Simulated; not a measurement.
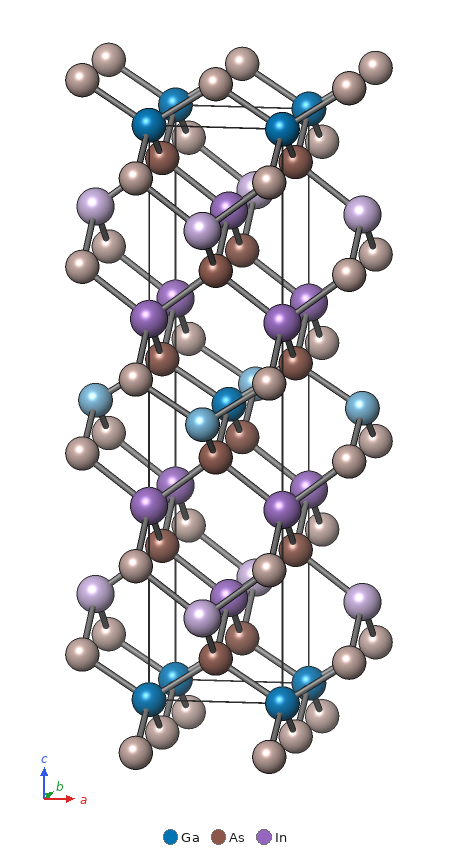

Ball-and-stick model, viewed slightly off an axis. The conventional unit cell is drawn as a box. Atoms just outside the outline that bond to atoms inside are added, in fainter colours.

In2GaAs3, space group I-4m2 (No. 119), a = 4.21 Å, b = 4.21 Å, c = 17.97 Å, α = 90.00°, β = 90.00°, γ = 90.00°.

Method used: unnamed code, difference of finished runs, DFT, HSE06, plane waves, PAW. It ran with E_cut = 420 eV.

> Is the electronic structure metallic or gapped?

A semiconductor at this level, with a gap of 0.51 eV.

It goes back to a structure type filled with these elements by a generator (whether the compound takes this form wasn't checked). Earlier steps of the study, as a rule a relaxation of our own, may have changed the cell and positions, so they can lie some per cent off the listed ones. It went into a calculation with the program.
